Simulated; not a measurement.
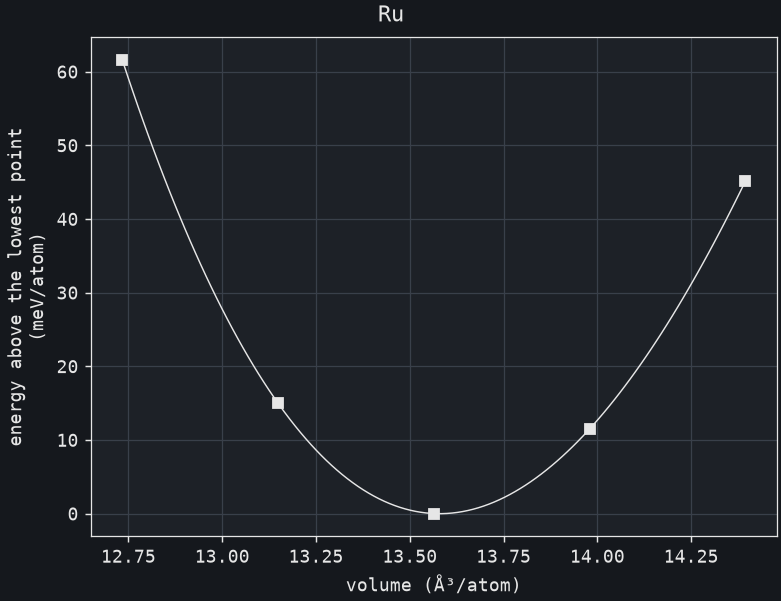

The figure shows the energy above the lowest point against volume for Ru, space group Fm-3m (No. 225) (one of a set of cubic test structures, which need not be the stable phase).

Computed with a development build: equation of state of a cubic crystal from periodic Kohn-Sham density functional theory without spin, third-order Birch-Murnaghan fit to the free energies; pressure corrected for the finite basis. Level: r2SCAN.

structure type fcc; atoms in cell 1; space group number 225; lattice centring face-centred primitive; k mesh 15×15×15; occupation method Fermi–Dirac; occupation width 0.1 eV; wave cutoff 500 eV; datasets soft-1 PAW; density tolerance 1e−07 eV; bands 12; density cutoff ratio 4; search for lower states default.

Question: Give the fitted equation-of-state parameters.

Answer: A third-order Birch–Murnaghan fit gives V0 = 13.58 Å³/atom, B0 = 331 GPa and B′ = 4.8.

Keep in mind: cubic model structure, not the ambient form; modest k-mesh, values are not fully converged in k.
